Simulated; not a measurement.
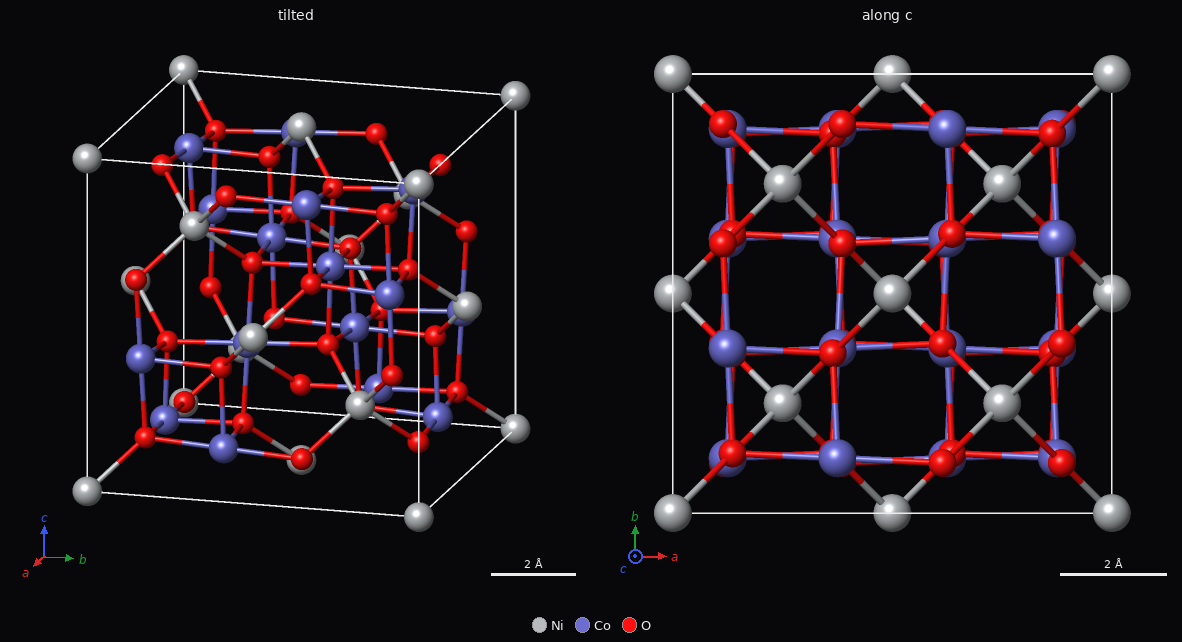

This ball-and-stick model is shown slightly off an axis and along the c axis. Thin lines show the conventional unit cell, with boundary atoms drawn in all their periodic places. Cell: a = 8.31 Å, b = 8.31 Å, c = 8.31 Å, α = 90.00°, β = 90.00°, γ = 90.00°.

Where the cell comes from: a generated cell, made by putting these elements into a known structure type (the compound may or may not exist in this form). No relaxation was applied. The program was used for an electronic-structure calculation on it.

**Give a description of the structure.**

The stoichiometry is Co₂NiO₄. It is face-centred cubic, space group Fd-3m (No. 227). Type of structure: spinel. Counting shared atoms by their share gives 16 Co, 8 Ni, 32 O, or 56 atoms. About every Ni there are four O in a tetrahedral arrangement at about 2.0 Å. Co is linked to six O in a distorted octahedral arrangement at about 2.0 Å. The O atoms are each bonded to three Co and one Ni (about 2.0 Å to Co, 2.0 Å to Ni). The bonds build a three-dimensional framework.

Theory: DFT, PAW plane waves, PBE+U. Numerical settings: a 420 eV plane-wave basis, k-points about 0.26 Å⁻¹ apart, Fermi-Dirac smearing of 0.036 eV, U_eff = 1.64 eV on Co d, U_eff = 3.46 eV on Ni d, U_eff = 4.05 eV on O p, collinear spins.

**Which atoms carry magnetic moments in this run, and how do they order?**

The state reached is antiferromagnetic. Sizes: Ni 1.7 μB; net moment 0.0 μB in the run's cell of 14 atoms.

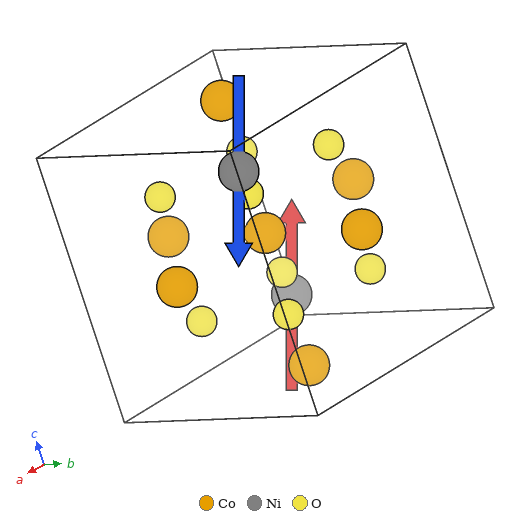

Site moments above 0.25 μB as arrows, small induced ones on non-metal atoms left out (red along the largest or up, blue against, purple across). The run's cell of 14 atoms is drawn, so axes and origin can differ from the first picture.

**How large a gap does the method give, if there is one?**

A semiconductor at this level, with a gap of 1.45 eV on the k-mesh.

**Give the Bader charge of each element.**

Co +1.48 e; Ni +1.37 e; O -1.08 e.

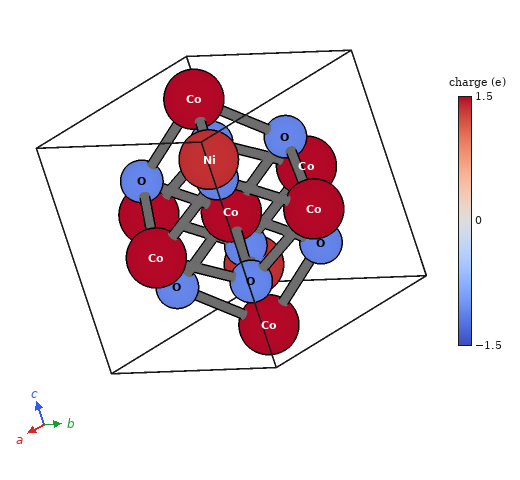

The atoms coloured by those charges. The run's cell of 14 atoms is drawn, so axes and origin can differ from the first picture.

**Is the structure in equilibrium?**

No. The largest force is 1.80 eV/Å, on O. The pressure is -14.2 GPa, so the cell would contract.

Timing: the run behind this (14 atoms in its input) took 7 min (wall time) on 2 threads (processor not recorded). Launch command: `dft run input.yaml --threads 2 --pin off --max-ram 5120MiB --backend cpu --events-out ev --progress --plain --runs-dir out`. The program was a development build.
